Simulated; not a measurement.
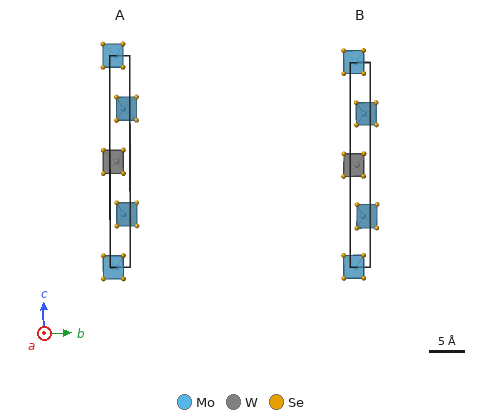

Two geometries of solid Mo3WSe8 (a generated structure, set up in P1) (coarse preliminary run), drawn at one scale. One is the start of a relaxation, the other its converged end. Style: polyhedral. Shown: the cell of the calculation, along the a axis.

Level of theory: DFT PBE, scalar-relativistic, plane waves, PAW. Set-up: plane-wave cutoff 420 eV; k-point mesh 6 × 6 × 1; occupations gaussian; smearing width 0.1 eV; no spin polarisation; cell and atoms relaxed; force threshold 0.025 eV/Å; at most 60 steps.

Q: Which one is relaxed?

A: Structure A is the relaxed one. Over 3 accepted moves (4 points after the start) the energy falls by 0.725 eV per cell of the calculation. Largest force component: 3.2 eV/Å at the start, 0.0081 eV/Å at the end. The pressure goes from 2.68 to 0.01 GPa. At 1 point the geometry stayed and the basis and grid were re-selected for the new cell (energy shift of 1.0 meV per cell of the calculation at most each time). The atom that moves furthest relative to the cell is a Se atom (0.13 Å along [−2 1 1]). By element the largest moves are Se 0.13 Å, Mo 0.09 Å, W 0.06 Å. Cell: a 3.346 → 3.320 Å (−0.8 %), b 3.315 → 3.321 Å (+0.2 %), c 29.395 → 30.371 Å (+3.3 %), β 89.5° → 89.9°, γ 120.1° → 120.0°. Volume +2.9 %. Near-neighbour distances that change, for instance: Mo–Se 2.375 → 2.542 Å, Mo–Se 2.637 → 2.542 Å, Se–W 2.464 → 2.548 Å, Mo–Se 2.459 → 2.542 Å. Among the angles between lasting bonds that change: Se–Mo–Se 128.1° → 135.7°, Se–Mo–Se 129.3° → 135.7°, Se–Mo–Se 130.0° → 135.7°. The space group stays P1 (No. 1).

Limits of the set-up: layers or molecules are held without a dispersion correction, so any spacing between them is unreliable.

Timing: the PBE cell relaxation behind this (12 atoms in its input) took 1.7 min of wall time on 4 threads of Arm Neoverse V2, with a peak memory of 1.2 GiB. Launch command: `dft run input.yaml --threads 4 --pin off --max-ram 8192MiB --backend cpu --events-out ev --progress --plain --runs-dir out`. The host was shared, and the program was a development build.
